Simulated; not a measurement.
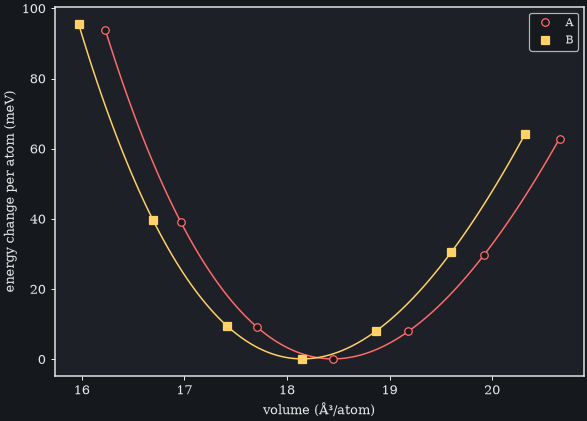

The figure compares two calculations of the energy against volume, each curve from its own zero. The first is for As, space group Fm-3m (No. 225).

The cell holds 1 atom.

How it was computed, with an electronic-structure code: plane-wave DFT, scalar-relativistic PAW made under PBE with cores redone for the functional, no dispersion; the given relaxed cell is scaled uniformly, energy at zero smearing counts from the unscaled cell, pressure at the given Fermi-Dirac smearing is positive in compression. Level: LDA, no spin polarisation.

```tsv
setting	value
wave cutoff	420 eV
smearing width	0.1 eV
k mesh	15×15×15
```

In the second, the level changes from LDA to PBEsol, each curve being scaled from that level's own relaxed cell.

Which of A and B is the second calculation, and what did the change do?

A. The equilibrium volume rises from 18.15 to 18.45 Å³/atom (+1.7 %) and the bulk modulus falls from 95.0 to 91.5 GPa (−3.7 %).

V0 and the bulk modulus come from third-order Birch–Murnaghan fits.

Cost: 14 timed runs behind this took 0.47 to 1.2 s of wall time each (median 0.78 s), on 2 threads of Arm Neoverse V1 (where recorded). Some hosts were shared with other jobs. The program was a development build.
